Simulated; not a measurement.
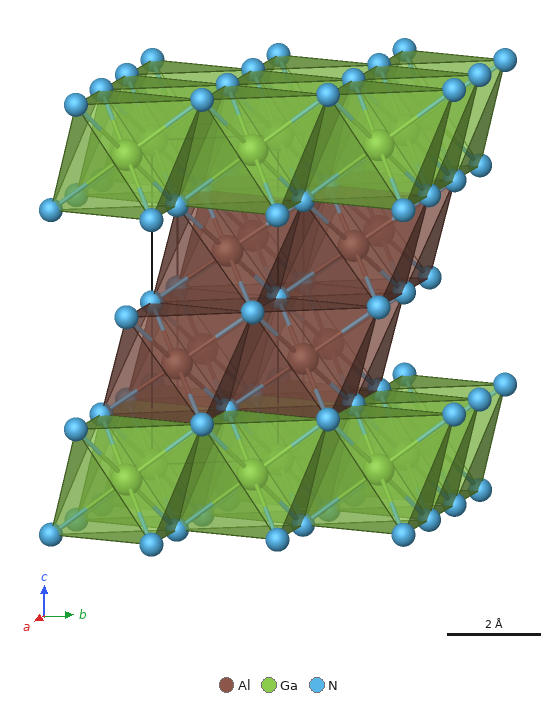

*The input geometry (polyhedral view of the cell of the calculation, repeated 2 × 2 × 1, seen slightly off an axis; polyhedra are completed across the faces of the cell).*

## Run report: Al2GaN3, band-structure calculation

System: Al2GaN3 (P-3m1, 6 atoms in the cell).
Method: DFT, r2SCAN+rVV10, plane waves, PAW, no spin polarisation.

The structure was built on a prototype by a generator; it need not be a known phase. The geometry comes from this level: r2scan-rvv10.

### The program's output
```
scf.n_extra_bands = 5 over 17 filled bands (N_el = 34.0): the run solves 22 bands
Engine: dft, aarch64-unknown-linux-gnu
Pseudopotentials: kind: paw
Pseudopotential: Al, paw, valence charge 3, recommended cutoff 500 eV (meta_gga), Al.paw
Pseudopotential: Ga, paw, valence charge 13, recommended cutoff 500 eV (meta_gga), Ga.paw
Pseudopotential: N, paw, valence charge 5, recommended cutoff 500 eV (meta_gga), N.paw
Functional definition: r2SCAN+rVV10
  parameter k0 = 0.174
  parameter k1 = 0.065
  parameter a1 = 4.9479
  exchange = r2scan_x(k0 = k0, k1 = k1, a1 = a1)
  correlation = r2scan_c + rvv10(11.95, 0.0093)
Crystal: 6 atoms, lattice volume = 51.485 Å³
Basis set: ecut = 500 eV, 1261 PW (Γ), exchange–correlation on 96×96×240 points (64 copies of the dense FFT grid, shifted against one another)
Bands: 22, of which v1, the nominal top of the filled ones, is band 17 counted from 1 (16 counted from 0)
Symmetry: 12 space group operations
Space group: P-3m1 (ITA 164), of the structure as read, at distance tolerance 3.7e-5 Å
k-points: 69 of 576
Non-local potential: Al, projectors of the file, l = 0: 2, l = 1: 2, l = 2: 1
Non-local potential: Ga, projectors of the file, l = 0: 2, l = 1: 2, l = 2: 3, l = 3: 1
Non-local potential: N, projectors of the file, l = 0: 2, l = 1: 2, l = 2: 1
PAW form: soft (Blöchl's): semilocal exchange-correlation on the pseudo side does not see the compensation charge
rVV10 density: all electrons in the spheres
PAW frozen core: Al, regenerated for the run's functional (the file was generated under x = pbe(κ = 0.804, μ = 0.2195149727645171), c = pbe(β = 0.06672455060314922))
PAW frozen core: Ga, regenerated for the run's functional (the file was generated under x = pbe(κ = 0.804, μ = 0.2195149727645171), c = pbe(β = 0.06672455060314922))
PAW frozen core: N, regenerated for the run's functional (the file was generated under x = pbe(κ = 0.804, μ = 0.2195149727645171), c = pbe(β = 0.06672455060314922))
PAW one-centre angular grid: Al, 302 points (default); XC on 160 Gauss nodes
PAW one-centre angular grid: Ga, 590 points (default); XC on 160 Gauss nodes
PAW one-centre angular grid: N, 302 points (default); XC on 160 Gauss nodes
Initial density: superposition of atomic densities (neutral atoms: chi_scale 0, normalization atom), corrected by the library's trained network
Initial wavefunctions: pseudopotential atomic-orbital guess
Functional: x = r2scan, c = r2scan + rvv10(b = 11.95, C = 0.0093); τ floored in thin density (d = 2e-4 eV/Å³)
SCF iter   1: F=—  HF=-6028.811399 eV  |F-HF|=—  |Δ(HF+E_count)|=         —  Δρ=1.06e-2  dr2=2.83e-2  dr2_τ=4.14e-1  ethr=1.77e-3  ⟨swp⟩=6.6  Hψ=8139  notcnv=0
preconditioner: auto → none  [insulator: Δε(μ)=3.573 eV  Ē_g=16.974 eV  σ=0.030 eV  W_gap=1.00  n_scr=10 (ndim 8)  ℏωp=30.2 eV  f_vac=0.000  D(μ)=0.00/eV (n_scr^D=0)  ε∞_Penn≈4.2]
SCF iter   2: F=—  HF=-6029.137297 eV  |F-HF|=—  |Δ(HF+E_count)|=   3.26e-1  Δρ=5.96e-3  dr2=1.25e-2  dr2_τ=2.66e-4  ethr=8.31e-5  ⟨swp⟩=3.1  Hψ=3785  notcnv=0  defer=69
SCF iter   3: F=—  HF=-6029.137927 eV  |F-HF|=—  |Δ(HF+E_count)|=   6.30e-4  Δρ=3.38e-3  dr2=3.50e-3  dr2_τ=3.29e-4  ethr=3.69e-5  ⟨swp⟩=2.1  Hψ=2737  notcnv=0  defer=69
SCF iter   4: F=—  HF=-6029.137321 eV  |F-HF|=—  |Δ(HF+E_count)|=   6.07e-4  Δρ=6.41e-4  dr2=4.34e-4  dr2_τ=4.73e-5  ethr=1.03e-5  ⟨swp⟩=2.8  Hψ=2757  notcnv=0  defer=69
SCF iter   5: F=—  HF=-6029.137265 eV  |F-HF|=—  |Δ(HF+E_count)|=   5.59e-5  Δρ=3.30e-4  dr2=1.44e-4  dr2_τ=9.14e-6  ethr=1.28e-6  ⟨swp⟩=2.1  Hψ=2156  notcnv=0  defer=69
SCF iter   6: F=—  HF=-6029.137230 eV  |F-HF|=—  |Δ(HF+E_count)|=   3.52e-5  Δρ=7.50e-5  dr2=6.48e-6  dr2_τ=1.38e-7  ethr=4.23e-7  ⟨swp⟩=2.0  Hψ=1841  notcnv=0  defer=69
SCF iter   7: F=—  HF=-6029.137229 eV  |F-HF|=—  |Δ(HF+E_count)|=   9.22e-7  Δρ=3.23e-5  dr2=3.79e-7  dr2_τ=3.17e-8  ethr=1.91e-8  ⟨swp⟩=2.1  Hψ=2125  notcnv=0  defer=68
SCF iter   8: F=-6029.137229 eV  HF=-6029.137229 eV  |F-HF|=1.58e-8  |Δ(HF+E_count)|=   1.73e-8  Δρ=8.14e-6  dr2=3.07e-8  dr2_τ=1.71e-9  ethr=2.94e-10  ⟨swp⟩=10.1  Hψ=7174  notcnv=0
SCF 1 converged in 8 iterations: F = -6029.137229 eV  dr2 = 3.07e-8
  greatest PAW one-centre occupation: 0.997 electrons in one spin orbital (limit 2), on the Ga atom at site 2 (counted from 0), in its partial waves of l = 2
NSCF: frozen V_eff on 6 k-points
SCF converged after 8 iterations
Free energy (F): -6029.137229 eV
Harris-Foulkes:  -6029.137229 eV  (|F-HF|=1.58e-8)
Internal energy: -6029.137229 eV  (E = F + TS)
E sigma→0 (E₀):  -6029.137229 eV
Fermi energy:    13.658441 eV
--- Per-component energies (eV) ---
  E_band       = 101.807564
  E_kinetic    = 577.072975
  E_local      = -2812.500351  (includes V_loc(G=0)·N_el)
  E_nonlocal   = 586.061074
  E_hartree    = 1311.224243
  E_xc         = -319.681959
  E_vxc        = -385.225472  (∫ρ·V_xc dr)
  E_paw        = -3345.951651  (= ΣΔE_a)
  E_vpaw       = -506.531851  (= ΣTr[D̂ρ^β])
  E_aug_tail   = 0.000027  (compensation charges beyond the density's cutoff)
  E_vtau       = 20.488243  (kinetic-family band-sum trace: ∫τ·v_τ [+ j·A + Jᵃ·Aᵃ] dr)
  E_ewald      = -2024.499607
  E_core_change = -0.861980  (= ΣΔE_core)
  E_smearing   = -0.000000  (= −TS)
  E_closure    = -0.000000  (closes the sum)
  Σ components = -6029.137229   (vs F -6029.137229, Δ=0.00e0)
--- Forces (eV/Å), atoms counted from 1 ---
  atom   1  Al     0.00000000    -0.00000000    -0.00075930
  atom   2  Al    -0.00000000     0.00000000     0.00075930
  atom   3  Ga    -0.00000000     0.00000000     0.00000000
  atom   4  N     -0.00000000     0.00000000     0.00043970
  atom   5  N     -0.00000000    -0.00000000    -0.00043970
  atom   6  N      0.00000000     0.00000000     0.00000000
  max |Σ_I F_I| component: 1.85e-17 eV/Å
--- Stress (GPa, compression-positive) ---
       -0.001103      -0.000000      -0.000000
       -0.000000      -0.001103      -0.000000
       -0.000000       0.000000       0.005560
  P = ⅓ Tr σ = 0.0011 GPa (0.011 kbar)
--- Band table (eV; the first three rows and the last of 69) ---
  k-point 0: bands = ["-6.4976", "-4.4761", "-4.4105", "-2.5953", "-2.5953", "-2.5857", "-2.3712", "-2.3712", "5.2625", "5.5442", "10.8127", "10.8127", "11.5209", "11.5209", "11.6884", "11.7012", "11.7012", "16.8930", "18.5768", "18.8448", "23.5522", "23.5522"]
  k-point 1: bands = ["-6.3553", "-5.2661", "-3.6472", "-2.5980", "-2.5953", "-2.5953", "-2.3712", "-2.3712", "3.9605", "7.2608", "10.8459", "10.8459", "10.9104", "11.4165", "11.4165", "11.7708", "11.7708", "17.4100", "18.3810", "19.0109", "23.2407", "23.2407"]
  k-point 2: bands = ["-5.9892", "-5.8743", "-3.2701", "-2.6213", "-2.5953", "-2.5953", "-2.3712", "-2.3712", "3.3841", "9.1472", "9.2699", "10.8868", "10.8868", "11.3312", "11.3312", "11.8136", "11.8136", "18.0277", "18.2450", "18.9772", "23.0661", "23.0661"]
  k-point 68: bands = ["-3.7589", "-3.7589", "-2.4948", "-2.4773", "-2.4773", "-2.3700", "-1.1488", "-1.1488", "4.6079", "5.1082", "5.1082", "6.9098", "7.3554", "7.3554", "8.9277", "9.3216", "9.3216", "18.0116", "20.5735", "20.5735", "21.6552", "21.6552"]
```

### File bands.tsv
```
# k_distance	band_0	band_1	band_2	band_3	band_4	band_5	band_6	band_7	band_8	band_9	band_10	band_11	band_12	band_13	band_14	band_15	band_16	band_17	band_18	band_19	band_20	band_21
# fermi_ev = 13.658441
# lock_threshold_ev = 1e-6
# [0, 0, 0] at k_distance = 0.000000
# [0.5, 0, 0] at k_distance = 1.253288
# [0.3333333333, 0.3333333333, 0] at k_distance = 1.976875
# [0, 0, 0.5] at k_distance = 3.490255
# [0.5, 0, 0.5] at k_distance = 4.743543
# [0.3333333333, 0.3333333333, 0.5] at k_distance = 5.467129
# levels_relative_to = fermi_ev
# free_energy_ev = -6029.137229
# largest_residual_norms_ev = 5.290e-4 3.109e-4 1.633e-3 1.791e-3 2.158e-3 8.841e-4 1.134e-3 1.182e-3 5.611e-4 3.355e-4 3.725e-4 1.098e-3 4.030e-4 5.362e-4 8.151e-4 6.819e-4 1.247e-3 5.425e-4 1.779e-3 7.968e-4 1.128e-3 2.549e-3
0.000000	-20.156047	-18.134494	-18.068934	-16.253727	-16.253727	-16.244141	-16.029599	-16.029599	-8.395935	-8.114194	-2.845725	-2.845725	-2.137510	-2.137510	-1.970032	-1.957257	-1.957257	3.234514	4.918347	5.186392	9.893718	9.893718
1.253288	-17.920681	-16.774063	-16.552673	-16.328077	-16.157777	-16.002390	-15.896563	-14.351033	-9.494585	-9.470825	-9.291437	-4.834606	-4.786417	-4.572206	-4.069675	-3.494570	-3.016435	1.801571	4.804724	5.621181	6.187611	7.415538
1.976875	-17.416529	-17.416529	-16.213730	-16.135828	-16.135828	-15.965942	-14.815384	-14.815384	-8.569347	-7.883045	-7.883045	-7.833912	-7.529708	-7.529708	-3.804586	-3.527377	-3.527377	3.411076	5.250532	5.250532	8.998734	9.447626
3.490255	-19.647663	-19.532697	-16.928564	-16.279746	-16.253758	-16.253758	-16.029642	-16.029642	-10.274339	-4.511241	-4.388495	-2.771659	-2.771659	-2.327288	-2.327288	-1.844849	-1.844849	4.369251	4.586591	5.318796	9.407679	9.407679
4.743543	-17.907237	-16.937253	-16.329681	-16.284076	-16.157785	-16.048939	-15.896558	-14.501471	-10.219955	-8.664075	-8.426627	-6.058536	-5.761541	-4.384437	-4.304384	-2.564657	-2.536006	2.739822	4.266318	4.497231	6.687281	7.203791
5.467129	-17.417361	-17.417361	-16.153283	-16.135733	-16.135733	-16.028433	-14.807252	-14.807252	-9.050580	-8.550233	-8.550233	-6.748645	-6.303068	-6.303068	-4.730752	-4.336802	-4.336802	4.353177	6.915045	6.915045	7.996716	7.996716
```

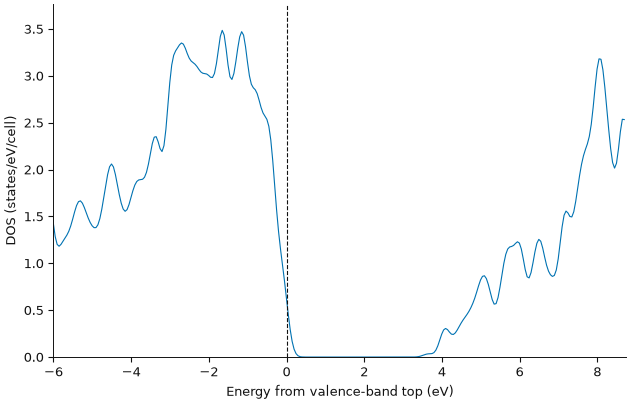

*Density of states (the curve is built from the levels of the k mesh with Gaussians 0.3 eV wide, which also blur the band edges), with energies from the valence-band top.*

There is a gap of 3.65 eV on the k-point mesh. Small ripples come from the finite k-point mesh.

The run was set up as follows.

### Input
```yaml
crystal:
  lattice:
    - [2.8944647208, 0.0, 0.0]
    - [-1.4472323604, 2.5066799785, 0.0]
    - [0.0, 0.0, 7.0959504084]
  atoms:
    - { symbol: Al, position: [0.3333333333, 0.6666666667, 0.6637251723] }
    - { symbol: Al, position: [0.6666666667, 0.3333333333, 0.3362748277] }
    - { symbol: Ga, position: [0.0, 0.0, 0.0] }
    - { symbol: "N", position: [0.3333333333, 0.6666666667, 0.1750601694] }
    - { symbol: "N", position: [0.6666666667, 0.3333333333, 0.8249398306] }
    - { symbol: "N", position: [0.0, 0.0, 0.5] }
kpoints:
  mp_grid: { grid: [12, 12, 4] }
  band_path:
    path:
      - [0.0, 0.0, 0.0]
      - [0.5, 0.0, 0.0]
      - [0.3333333333, 0.3333333333, 0.0]
      - [0.0, 0.0, 0.5]
      - [0.5, 0.0, 0.5]
      - [0.3333333333, 0.3333333333, 0.5]
    npoints: 1
hamiltonian:
  xc: r2scan
  dispersion: rvv10
scf:
  occupations: { method: fermi_dirac, width: 0.03 }
  n_extra_bands: 5
output:
  forces: true
  stress: true
  eigenvalues: true
```

Run as:
```bash
dft run input.yaml --threads 2 --pin off --max-ram 2211MiB --backend cpu --events-out ev --progress --plain --runs-dir out
```

### Summary

```tsv
quantity	value
outcome	converged
space group (tolerance 0.01 Å)	P-3m1 (164)
electrons treated	34
free energy	−6029.1372 eV
Fermi energy	13.658 eV
gap on the k-point mesh	3.65 eV
pressure	0.00 GPa
largest force (length of the vector)	0.001 eV/Å
hardware	2 threads of Arm Neoverse V2, 24 GiB of memory available, shared host
wall time	8.3 s (CPU time 16 s)
peak memory	0.54 GiB
```
